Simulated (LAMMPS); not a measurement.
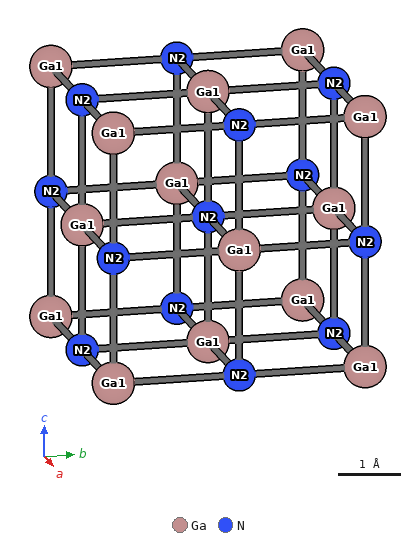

**Figure 1.** The input geometry (ball-and-stick view of the cell 4 times as large as that of the calculation, set on its symmetry axes, seen slightly off an axis; atoms are numbered from 1 in the order of the input).

Geometry relaxation, with input and output: GaN

- system: GaN (Fm-3m, 2 atoms in the cell)
- method: classical potential GaN.sw (style sw) (LAMMPS 22 Jul 2025 update 4)

The structure was built on a prototype by a generator. The geometry comes from this level: r2SCAN.

What the program printed:
```
using 1 OpenMP thread(s) per MPI task
Reading data file ...
  triclinic box = (0 0 0) to (2.9818908 2.5823932 2.4347037) with tilt (1.4909454 1.4909454 0.86079774)
WARNING: Triclinic box skew is large. LAMMPS will run inefficiently. (src/src/domain.cpp:221)
  1 by 1 by 1 MPI processor grid
  reading atoms ...
  2 atoms
  read_data CPU = 0.001 seconds
Neighbor list info ...
  max neighbors/atom: 2000, page size: 100000
  master list distance cutoff = 5.36
  ghost atom cutoff = 5.36
  binsize = 2.68, bins = 3 2 1
  1 neighbor lists, perpetual/occasional/extra = 1 0 0
  (1) pair sw, perpetual
      attributes: full, newton on
      pair build: full/bin/atomonly
      stencil: full/bin/3d
      bin: standard
Setting up cg style minimization ...
  Unit style    : metal
  Current step  : 0
WARNING: Energy due to 6 extra global DOFs will be included in minimizer energies
 (src/src/min.cpp:222)
Per MPI rank memory allocation (min/avg/max) = 4.236 | 4.236 | 4.236 Mbytes
   Step         PotEng         Press           Pxx            Pyy            Pzz            Pyz            Pxz            Pxy           Volume          Fmax
         0  -6.84598356 784149.47181740 784149.47586155 784149.47248226 784149.46710840 -0.00086402 0.00000000 0.00000000 18.74822798 0.00000000
        10  -7.07499058 528068.89497541 522169.10296495 533805.03679418 528232.54516710 14102.03497183 7004.35903232 9477.38317399 19.31382341 0.00000000
        20  -7.22325515 325198.50872500 314783.93238256 335128.52808424 325683.06570820 22844.90162330 10288.62323441 13118.94707867 19.88256370 0.00000000
        30  -7.30683593 164794.98014614 152315.04436964 176550.63631604 165519.25975275 26426.44764343 11079.80081400 13210.97872117 20.44723812 0.00000000
        40  -7.33977921 38563.85674820 29322.62802645 47182.20352550 39186.73869265 22568.23803853 10632.72418593 11897.60434098 20.98638015 0.00000000
        50  -7.34438651 -46.99162141 2241.45300584 -2218.25817945 -164.16969061 2620.01922998 6305.12623425 6583.73734918 21.16661336 0.00000000
        60  -7.34527295 -129.86528445 -117.68664787 -138.49470829 -133.41449719 38.75666424 522.90613440 536.50228693 21.16548145 0.00000000
        70  -7.34527824 -0.20655453 -0.37741573 -0.06003677 -0.18221109 -0.05518980 0.59071433 0.23462615 21.16483310 0.00000000
        75  -7.34527824 -0.00821275 0.00934227 -0.02330732 -0.01067320 0.01389882 -0.01124953 -0.01373538 21.16483212 0.00000000
Loop time of 0.0018253 on 1 procs for 75 steps with 2 atoms

100.0% CPU use with 1 MPI tasks x 1 OpenMP threads

Minimization stats:
  Stopping criterion = force tolerance
  Energy initial, next-to-last, final =
     -6.84598355715516  -7.34527824217322  -7.34527824217323
  Force two-norm initial, final = 15.893127 4.7522717e-07
  Force max component initial, final = 9.1759011 2.9569582e-07
  Final line search alpha, max atom move = 1 2.9569582e-07
  Iterations, force evaluations = 75 90

MPI task timing breakdown:
Section |  min time  |  avg time  |  max time  |%varavg| %total
---------------------------------------------------------------
Pair    | 0.00087805 | 0.00087805 | 0.00087805 |   0.0 | 48.10
Neigh   | 0          | 0          | 0          |   0.0 |  0.00
Comm    | 0.00011574 | 0.00011574 | 0.00011574 |   0.0 |  6.34
Output  | 0.00014887 | 0.00014887 | 0.00014887 |   0.0 |  8.16
Modify  | 0          | 0          | 0          |   0.0 |  0.00
Other   |            | 0.0006826  |            |       | 37.40

Nlocal:              2 ave           2 max           2 min
Histogram: 1 0 0 0 0 0 0 0 0 0
Nghost:            339 ave         339 max         339 min
Histogram: 1 0 0 0 0 0 0 0 0 0
Neighs:              0 ave           0 max           0 min
Histogram: 1 0 0 0 0 0 0 0 0 0
FullNghs:          160 ave         160 max         160 min
Histogram: 1 0 0 0 0 0 0 0 0 0

Total # of neighbors = 160
Ave neighs/atom = 80
Neighbor list builds = 0
Dangerous builds = 0
Setting up cg style minimization ...
  Unit style    : metal
  Current step  : 75
WARNING: Energy due to 6 extra global DOFs will be included in minimizer energies
 (src/src/min.cpp:222)
Per MPI rank memory allocation (min/avg/max) = 5.486 | 5.486 | 5.486 Mbytes
   Step         PotEng         Press           Pxx            Pyy            Pzz            Pyz            Pxz            Pxy           Volume          Fmax
        75  -7.34527824 -0.00821275 0.00934227 -0.02330732 -0.01067320 0.01389882 -0.01124953 -0.01373538 21.16483212 0.00000000
        76  -7.34527824 0.02849838 0.03807248 0.02020483 0.02721782 0.00755521 -0.00983945 -0.00663826 21.16483194 0.00000000
Loop time of 7.4069e-05 on 1 procs for 1 steps with 2 atoms

99.9% CPU use with 1 MPI tasks x 1 OpenMP threads

Minimization stats:
  Stopping criterion = force tolerance
  Energy initial, next-to-last, final =
     -7.34527824217323  -7.34527824217323  -7.34527824217322
  Force two-norm initial, final = 4.9482632e-07 7.072933e-07
  Force max component initial, final = 3.078908e-07 5.0293939e-07
  Final line search alpha, max atom move = 1 5.0293939e-07
  Iterations, force evaluations = 1 2

MPI task timing breakdown:
Section |  min time  |  avg time  |  max time  |%varavg| %total
---------------------------------------------------------------
Pair    | 2.9272e-05 | 2.9272e-05 | 2.9272e-05 |   0.0 | 39.52
Neigh   | 0          | 0          | 0          |   0.0 |  0.00
Comm    | 4.181e-06  | 4.181e-06  | 4.181e-06  |   0.0 |  5.64
Output  | 0          | 0          | 0          |   0.0 |  0.00
Modify  | 0          | 0          | 0          |   0.0 |  0.00
Other   |            | 4.062e-05  |            |       | 54.84

Nlocal:              2 ave           2 max           2 min
Histogram: 1 0 0 0 0 0 0 0 0 0
Nghost:            339 ave         339 max         339 min
Histogram: 1 0 0 0 0 0 0 0 0 0
Neighs:              0 ave           0 max           0 min
Histogram: 1 0 0 0 0 0 0 0 0 0
FullNghs:          112 ave         112 max         112 min
Histogram: 1 0 0 0 0 0 0 0 0 0

Total # of neighbors = 112
Ave neighs/atom = 56
Neighbor list builds = 0
Dangerous builds = 0
WARNING: No fixes with time integration, atoms won't move
Setting up Verlet run ...
  Unit style    : metal
  Current step  : 76
  Time step     : 0.001
Per MPI rank memory allocation (min/avg/max) = 3.111 | 3.111 | 3.111 Mbytes
   Step         PotEng         Press           Pxx            Pyy            Pzz            Pyz            Pxz            Pxy           Volume          Fmax
        76  -7.34527824 0.02849838 0.03807248 0.02020483 0.02721782 0.00755521 -0.00983945 -0.00663826 21.16483194 0.00000000
Loop time of 1.566e-06 on 1 procs for 0 steps with 2 atoms

127.7% CPU use with 1 MPI tasks x 1 OpenMP threads

MPI task timing breakdown:
Section |  min time  |  avg time  |  max time  |%varavg| %total
---------------------------------------------------------------
Pair    | 0          | 0          | 0          |   0.0 |  0.00
Neigh   | 0          | 0          | 0          |   0.0 |  0.00
Comm    | 0          | 0          | 0          |   0.0 |  0.00
Output  | 0          | 0          | 0          |   0.0 |  0.00
Modify  | 0          | 0          | 0          |   0.0 |  0.00
Other   |            | 1.566e-06  |            |       |100.00

Nlocal:              2 ave           2 max           2 min
Histogram: 1 0 0 0 0 0 0 0 0 0
Nghost:            339 ave         339 max         339 min
Histogram: 1 0 0 0 0 0 0 0 0 0
Neighs:              0 ave           0 max           0 min
Histogram: 1 0 0 0 0 0 0 0 0 0
FullNghs:          112 ave         112 max         112 min
Histogram: 1 0 0 0 0 0 0 0 0 0

Total # of neighbors = 112
Ave neighs/atom = 56
Neighbor list builds = 0
Dangerous builds = 0
```

Trajectory as extended XYZ (Å, eV, eV/Å), 10 frames, from step=0 to step=76:
```
2
Lattice="2.9819 0.0000 0.0000 1.4909 2.5824 0.0000 1.4909 0.8608 2.4347" Properties=species:S:1:pos:R:3:forces:R:3 step=0 energy=-6.84598 pressure_GPa=78.41
Ga    0.0000    0.0000    0.0000    0.0000   0.0000   0.0000
N     2.9819    1.7216    1.2174    0.0000   0.0000   0.0000
2
Lattice="3.0114 0.0000 0.0000 1.4912 2.6082 0.0000 1.4912 0.8611 2.4589" Properties=species:S:1:pos:R:3:forces:R:3 step=10 energy=-7.07499 pressure_GPa=52.81
Ga   -0.0148   -0.0129   -0.0121    0.0000   0.0000   0.0000
N     2.9821    1.7217    1.2174    0.0000   0.0000   0.0000
2
Lattice="3.0402 0.0000 0.0000 1.4921 2.6340 0.0000 1.4919 0.8623 2.4829" Properties=species:S:1:pos:R:3:forces:R:3 step=20 energy=-7.22326 pressure_GPa=32.52
Ga   -0.0291   -0.0258   -0.0241    0.0000   0.0000   0.0000
N     2.9830    1.7223    1.2174    0.0000   0.0000   0.0000
2
Lattice="3.0673 0.0000 0.0000 1.4940 2.6599 0.0000 1.4935 0.8650 2.5062" Properties=species:S:1:pos:R:3:forces:R:3 step=30 energy=-7.30684 pressure_GPa=16.48
Ga   -0.0427   -0.0387   -0.0358    0.0000   0.0000   0.0000
N     2.9847    1.7237    1.2174    0.0000   0.0000   0.0000
2
Lattice="3.0908 0.0000 0.0000 1.4981 2.6857 0.0000 1.4973 0.8717 2.5282" Properties=species:S:1:pos:R:3:forces:R:3 step=40 energy=-7.33978 pressure_GPa=3.86
Ga   -0.0544   -0.0516   -0.0468    0.0000   0.0000   0.0000
N     2.9887    1.7271    1.2174    0.0000   0.0000   0.0000
2
Lattice="3.0987 0.0000 0.0000 1.5211 2.6940 0.0000 1.5202 0.8903 2.5356" Properties=species:S:1:pos:R:3:forces:R:3 step=50 energy=-7.34439 pressure_GPa=-0.00
Ga   -0.0584   -0.0558   -0.0505    0.0000   0.0000   0.0000
N     3.0116    1.7364    1.2174    0.0000   0.0000   0.0000
2
Lattice="3.1048 0.0000 0.0000 1.5501 2.6890 0.0000 1.5500 0.8962 2.5351" Properties=species:S:1:pos:R:3:forces:R:3 step=60 energy=-7.34527 pressure_GPa=-0.01
Ga   -0.0615   -0.0533   -0.0502    0.0000   0.0000   0.0000
N     3.0410    1.7393    1.2174    0.0000   0.0000   0.0000
2
Lattice="3.1049 0.0000 0.0000 1.5524 2.6889 0.0000 1.5524 0.8963 2.5351" Properties=species:S:1:pos:R:3:forces:R:3 step=70 energy=-7.34528 pressure_GPa=-0.00
Ga   -0.0615   -0.0533   -0.0502    0.0000   0.0000   0.0000
N     3.0434    1.7393    1.2174    0.0000   0.0000   0.0000
2
Lattice="3.1049 0.0000 0.0000 1.5524 2.6889 0.0000 1.5524 0.8963 2.5351" Properties=species:S:1:pos:R:3:forces:R:3 step=75 energy=-7.34528 pressure_GPa=-0.00
Ga   -0.0615   -0.0533   -0.0502    0.0000   0.0000   0.0000
N     3.0434    1.7393    1.2174    0.0000   0.0000   0.0000
2
Lattice="3.1049 0.0000 0.0000 1.5524 2.6889 0.0000 1.5524 0.8963 2.5351" Properties=species:S:1:pos:R:3:forces:R:3 step=76 energy=-7.34528 pressure_GPa=0.00
Ga    3.0434   -0.0533   -0.0502    0.0000   0.0000   0.0000
N     3.0434    1.7393    1.2174    0.0000   0.0000   0.0000
```

This output came from the following input.

Input:
```
units metal
boundary p p p
atom_style atomic
read_data data.lmp
pair_style sw
pair_coeff * * GaN.sw Ga N
thermo_style custom step pe press pxx pyy pzz pyz pxz pxy vol fmax
thermo_modify format float %.8f
dump 1 all custom 10 dump.lmp id type x y z fx fy fz
dump_modify 1 sort id format float %.8f
thermo 10
fix 1 all box/relax tri 0.0 vmax 0.001
min_style cg
minimize 0.0 1.0e-6 400 4000
minimize 0.0 1.0e-6 400 4000
unfix 1
undump 1
write_dump all custom end.lmp id type x y z modify sort id format float %.8f
run 0
```

File data.lmp:
```
crystal

2 atoms
2 atom types

0.0 2.98189084 xlo xhi
0.0 2.58239322 ylo yhi
0.0 2.43470368 zlo zhi
1.49094542 1.49094542 0.86079774 xy xz yz

Masses

1 69.7230
2 14.0070

Atoms

1 1 2.98189084 0.00000000 0.00000000
2 2 2.98189084 1.72159548 1.21735184
```

Launch command:
```bash
lmp -in in.lmp -log none -nocite
```

Key numbers:

```csv
quantity,value
outcome,converged
space group (tolerance 0.01 Å),Fm-3m (225)
potential energy,−7.3453 eV
pressure,0.00 GPa
final volume,21.16 Å³
final cell,"a = 3.105 Å, b = 3.105 Å, c = 3.105 Å, α = 60.00°, β = 60.00°, γ = 60.00°"
hardware,"1 thread of Arm Neoverse V1, 24 GiB of memory available, shared host"
peak memory,0.03 GiB
```

Time and hardware: the LAMMPS run behind this (2 atoms in its input) took 0.12 s of wall time on one thread of Arm Neoverse V1. The machine was shared, so the time is rough.
